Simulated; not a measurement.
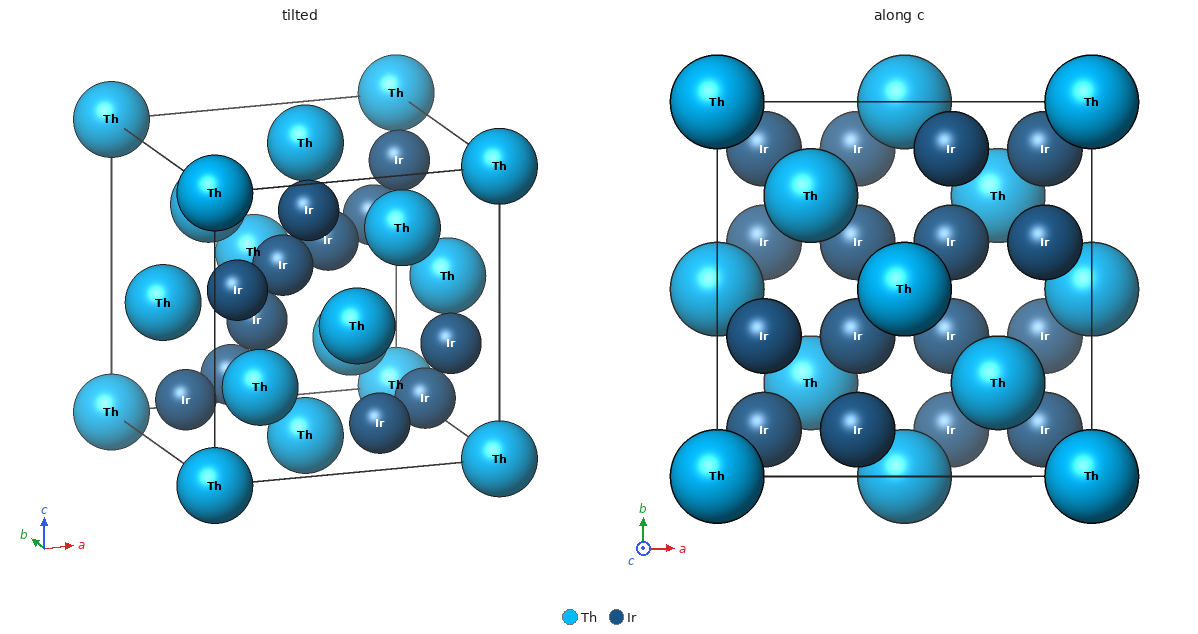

Drawn in the spheres-only manner and seen slightly off an axis and along the c axis. Thin lines show the conventional unit cell, with boundary atoms drawn in all their periodic places. Cell: a = 7.626 Å, b = 7.626 Å, c = 7.626 Å, α = 90.00°, β = 90.00°, γ = 90.00°.

Its composition is ThIr2. The symmetry is that of Fd-3m (No. 227), on a face-centred cubic lattice. Type of structure: cubic Laves phase (C15, MgCu₂ type). The cell holds 24 atoms (8 Th, 16 Ir), Z = 8. Around each Th lie twelve Ir and four Th (about 3.2 Å to Ir, 3.3 Å to Th). The coordination shell of Ir holds six Th and six Ir (about 3.2 Å to Th, 2.7 Å to Ir).

The initial geometry was a structure type known for this compound. The cell was then set to another volume. An electronic-structure calculation with the program was run on it.

The PBEsol single point behind this (6 atoms in its input) took 1.9 s of wall time on 4 threads of AMD EPYC 9R45 (Zen 5), with a peak memory of 0.62 GiB. The host was shared, and the program was a development build.
